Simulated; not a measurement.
# Run report: Bi2Se3, single-point calculation (part 2 of 2)

Continued. System: Bi2Se3 (R-3m, 5 atoms in the cell). Method: DFT, HSE06, plane waves, PAW, no spin polarisation; cutoff 420 eV, 4×4×4 k-mesh, fixed occupations. The structure was built on a prototype by a generator. The geometry comes from this level: r2scan-rvv10.

```
hybrid outer 3: dexx = +7.617e-10 eV, tail = 4.08e-10 eV, Δε = 6.72e-5 eV (about 1.10e-5 eV left of the loop's levels), ΔF = 2.20e-4 eV/Å (tail 1.65e-4)
NSCF: frozen V_eff on 8 k-points
hybrid SCF converged: 3 outer / 18 inner (+5 warm-up), last move |dexx| = 7.62e-10 eV, tail = 4.08e-10 eV
Stability not checked: this state was not tested for a lower state beside it, because the functional holds exact exchange (a hybrid, or Hartree-Fock), whose exchange loop this test does not read (fock_operator; see scf.lower_state_search)
Free energy (F): -41214.010505 eV
Frozen-core exchange: fock
Harris-Foulkes:  -41214.010505 eV  (|F-HF|=7.28e-12)
Internal energy: -41214.010505 eV  (E = F + TS)
E sigma→0 (E₀):  -41214.010505 eV
Fermi energy:    8.332192 eV
--- Per-component energies (eV) ---
  E_band       = -1562.713501
  E_kinetic    = 951.539307
  E_local      = -10564.823794  (includes V_loc(G=0)·N_el)
  E_nonlocal   = -661.347255
  E_hartree    = 4704.995968
  E_xc         = -494.866088
  E_vxc        = -466.885670  (∫ρ·V_xc dr)
  E_exx        = -274.208610  (= α·E_x^exact, valence–valence)
  E_paw        = -26914.202704  (= ΣΔE_a)
  E_vpaw       = 317.232141  (= ΣTr[D̂ρ^β])
  E_aug_tail   = -0.002609  (compensation charges beyond the density's cutoff)
  E_ewald      = -7958.184685
  E_core_change = -2.910036  (= ΣΔE_core)
  E_smearing   = -0.000000  (= −TS)
  E_closure    = -0.000000  (closes the sum)
  Σ components = -41214.010505   (vs F -41214.010505, Δ=7.28e-12)
--- Forces (eV/Å), atoms counted from 1 ---
  atom   1  Bi    -0.00000000    -0.00000000     0.07617128
  atom   2  Bi     0.00000000     0.00000000    -0.07617128
  atom   3  Se     0.00000000    -0.00000000     0.20362323
  atom   4  Se     0.00000000     0.00000000    -0.20362323
  atom   5  Se     0.00000000     0.00000000    -0.00000000
  max |Σ_I F_I| component: 2.78e-17 eV/Å
--- Stress (GPa, compression-positive) ---
        0.154892       0.000000       0.000000
        0.000000       0.154892      -0.000000
        0.000000      -0.000000       0.055735
  P = ⅓ Tr σ = 0.1218 GPa (1.218 kbar)
--- Band table (eV; the first three rows and the last of 13) ---
  k-point 0: bands = ["-42.8306", "-42.8306", "-42.8305", "-42.8305", "-42.8207", "-42.8207", "-42.8204", "-42.8204", "-42.8152", "-42.8152", "-42.7064", "-42.6965", "-42.6965", "-42.6573", "-42.6573", "-16.7576", "-16.7576", "-16.7547", "-16.7547", "-16.7337", "-16.7312", "-16.7263", "-16.7263", "-16.7233", "-16.7233", "-7.4010", "-6.6469", "-5.6619", "-1.9286", "-0.9195", "6.1112", "6.1448", "6.2881", "6.2881", "6.3942", "6.3942", "6.9960", "6.9960", "8.3322", "9.1247", "10.3379", "10.3379", "11.0916", "11.7074"]
  k-point 1: bands = ["-42.8306", "-42.8305", "-42.8305", "-42.8304", "-42.8208", "-42.8208", "-42.8205", "-42.8204", "-42.8152", "-42.8151", "-42.7064", "-42.6965", "-42.6965", "-42.6572", "-42.6572", "-16.7697", "-16.7651", "-16.7493", "-16.7463", "-16.7334", "-16.7294", "-16.7240", "-16.7226", "-16.7206", "-16.7198", "-6.7923", "-6.1351", "-5.3463", "-2.3396", "-1.6572", "3.8469", "4.4774", "4.9226", "5.2363", "5.8203", "6.5444", "6.9673", "7.0177", "7.8168", "10.0846", "10.9593", "11.1302", "11.8063", "12.2589"]
  k-point 2: bands = ["-42.8306", "-42.8305", "-42.8305", "-42.8303", "-42.8208", "-42.8208", "-42.8205", "-42.8204", "-42.8151", "-42.8151", "-42.7064", "-42.6965", "-42.6965", "-42.6572", "-42.6571", "-16.7832", "-16.7767", "-16.7467", "-16.7418", "-16.7383", "-16.7341", "-16.7146", "-16.7134", "-16.7119", "-16.7110", "-5.4882", "-5.3771", "-5.3743", "-3.2026", "-2.7329", "2.4325", "4.4933", "4.5413", "4.6906", "5.1609", "5.2394", "6.1467", "6.9297", "7.6990", "9.7795", "10.9348", "12.0172", "12.0418", "13.0318"]
  k-point 12: bands = ["-42.8306", "-42.8306", "-42.8305", "-42.8305", "-42.8208", "-42.8208", "-42.8204", "-42.8204", "-42.8152", "-42.8152", "-42.7064", "-42.6965", "-42.6965", "-42.6573", "-42.6573", "-16.7576", "-16.7576", "-16.7547", "-16.7547", "-16.7336", "-16.7314", "-16.7264", "-16.7264", "-16.7233", "-16.7233", "-7.2788", "-6.9186", "-5.4178", "-2.3180", "-0.5605", "5.4500", "6.2086", "6.2086", "6.5820", "6.5820", "6.8594", "6.8594", "6.9552", "7.9158", "9.4138", "10.5760", "10.5760", "11.0200", "11.4283"]
```

**File v_z.tsv**
```
# z_ang	v_es[eV]	v_tot[eV]
# format = dft-planar-average/11
# xc	hse06
# density_cutoff_ev	1680
# datasets	Bi=:simpson_from_first_knot:soft:fock:shift=0	Se=:simpson_from_first_knot:soft:fock:shift=0
# lattice	2.071183568	1.195798391	9.754316332
# lattice	-2.071183568	1.195798391	9.754316332
# lattice	0.000000000	-2.391596781	9.754316332
# sites	5
# site	83	0.000000000	0.000000000	11.685989439
# site	83	0.000000000	0.000000000	17.576959557
# site	34	0.000000000	0.000000000	6.265773995
# site	34	0.000000000	0.000000000	22.997175001
# site	34	0.000000000	0.000000000	0.000000000
0.000000	7.908003e0	2.323387e-1
0.334774	7.908435e0	2.393039e-1
0.669549	7.863779e0	2.044748e-1
1.004323	7.716477e0	5.429689e-2
1.339097	7.468924e0	-2.162463e-1
1.673871	7.126928e0	-5.986447e-1
2.008646	6.679395e0	-1.089958e0
2.343420	6.122730e0	-1.678449e0
2.678194	5.457533e0	-2.361386e0
3.012968	4.714261e0	-3.115141e0
3.347743	3.985387e0	-3.857950e0
3.682517	3.350620e0	-4.521556e0
4.017291	2.832864e0	-5.078891e0
4.352065	2.459150e0	-5.485003e0
4.686840	2.252158e0	-5.708941e0
5.021614	2.192319e0	-5.773630e0
5.356388	2.252158e0	-5.708941e0
5.691162	2.459150e0	-5.485003e0
6.025937	2.832864e0	-5.078891e0
6.360711	3.350620e0	-4.521556e0
6.695485	3.985387e0	-3.857950e0
7.030259	4.714261e0	-3.115141e0
7.365034	5.457533e0	-2.361386e0
7.699808	6.122730e0	-1.678449e0
8.034582	6.679395e0	-1.089958e0
8.369356	7.126928e0	-5.986447e-1
8.704131	7.468924e0	-2.162463e-1
9.038905	7.716477e0	5.429689e-2
9.373679	7.863779e0	2.044748e-1
9.708453	7.908435e0	2.393039e-1
```

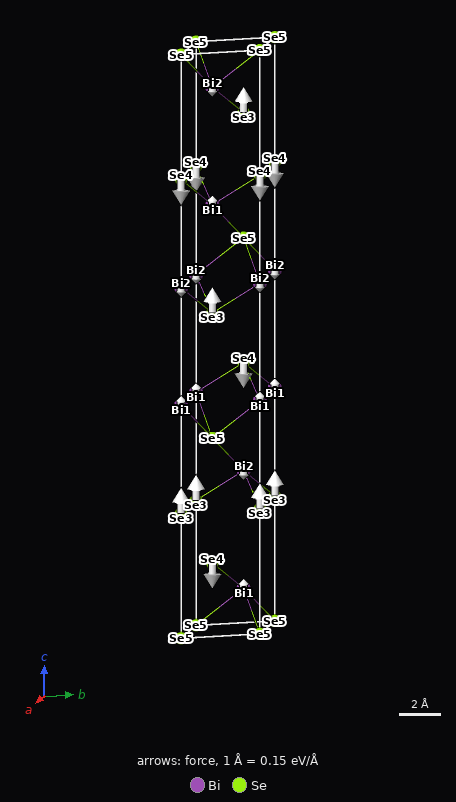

Fig. 1: Forces on the atoms as white arrows (ball-and-stick view of the cell 3 times as large as that of the calculation, set on its symmetry axes, seen slightly off an axis; atoms are numbered from 1 in the order of the input). The largest act on Se3, Se4 (0.20 eV/Å); Bi1, Bi2 (0.08 eV/Å). The geometry is not a stationary point of this energy.

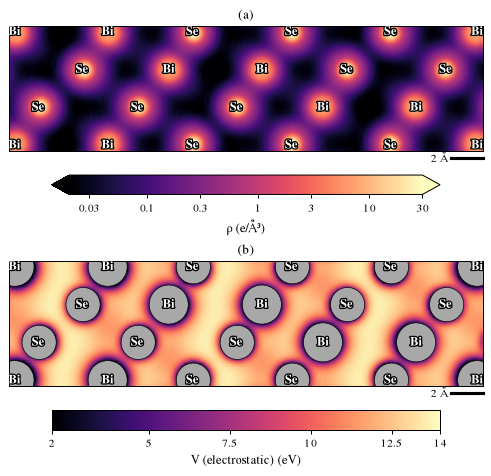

Fig. 2: (a) valence charge density (pseudo); (b) electrostatic potential (local pseudopotential plus Hartree) felt by an electron on the (110) plane of the conventional cell. Grey discs, where drawn, cover atomic cores. The section cuts through Bi and Se sites. Bi–Se (2.85 Å): ρ is about 0.34 e/Å³ halfway. Bi–Se (3.07 Å): ρ is about 0.22 e/Å³ halfway. Away from the nuclei the density in this plane falls to 0.009 e/Å³ at its lowest. Outside the cores the potential energy rises away from the atoms and is highest about 2.2 Å from the nearest atoms; outside the discs it spans about 11 eV, and its zero is arbitrary. The plotted fields are those of the smooth pseudo-waves, so they aren't physical inside the PAW spheres.

This output came from the following input.

**Input**
```yaml
crystal:
  lattice:
    - [2.0711835682, 1.1957983906, 9.754316332]
    - [-2.0711835682, 1.1957983906, 9.754316332]
    - [0.0, -2.3915967812, 9.754316332]
  atoms:
    - { symbol: Bi, position: [0.3993442165, 0.3993442165, 0.3993442165] }
    - { symbol: Bi, position: [0.6006557835, 0.6006557835, 0.6006557835] }
    - { symbol: Se, position: [0.2141197046, 0.2141197046, 0.2141197046] }
    - { symbol: Se, position: [0.7858802954, 0.7858802954, 0.7858802954] }
    - { symbol: Se, position: [0.0, 0.0, 0.0] }
kpoints:
  mp_grid: { grid: [4, 4, 4] }
  band_path:
    path:
      - [0.0, 0.0, 0.0]
      - [0.5, 0.5, 0.5]
      - [0.8233141806, 0.1766858194, 0.5]
      - [0.5, -0.1766858194, 0.1766858194]
      - [0.5, 0.0, 0.0]
      - [0.3383429097, -0.3383429097, 0.0]
      - [0.6616570903, 0.0, 0.3383429097]
      - [0.5, 0.0, 0.5]
    npoints: 1
hamiltonian:
  xc: hse06
scf:
  occupations: { method: fixed }
  n_extra_bands: 5
output:
  forces: true
  stress: true
  eigenvalues: true
  write_density: true
  write_potential: true
  elf: true
  volumetric_format: npy
```

Launched with:
```bash
dft run input.yaml --threads 4 --pin off --max-ram 5529MiB --backend cpu --events-out ev --progress --plain --runs-dir out
```

**Summary**

| quantity | value |
| --- | --- |
| outcome | converged |
| space group (tolerance 0.01 Å) | R-3m (166) |
| electrons treated | 78 |
| free energy | −41214.0105 eV |
| Fermi energy | 8.332 eV |
| gap on the k-point mesh | 0.79 eV |
| pressure | 0.12 GPa |
| largest force (length of the vector) | 0.204 eV/Å |
| hardware | 4 threads of Arm Neoverse V1, 24 GiB of memory available, shared host |
| wall time | 2.6 min (CPU time 9.7 min) |
| peak memory | 2.8 GiB |

**Notes**

The program warns: the exchange loop's threshold is looser than advised for the stress; the SCF threshold is looser than advised for the printed stress. Spin–orbit coupling is left out, which matters for Bi.
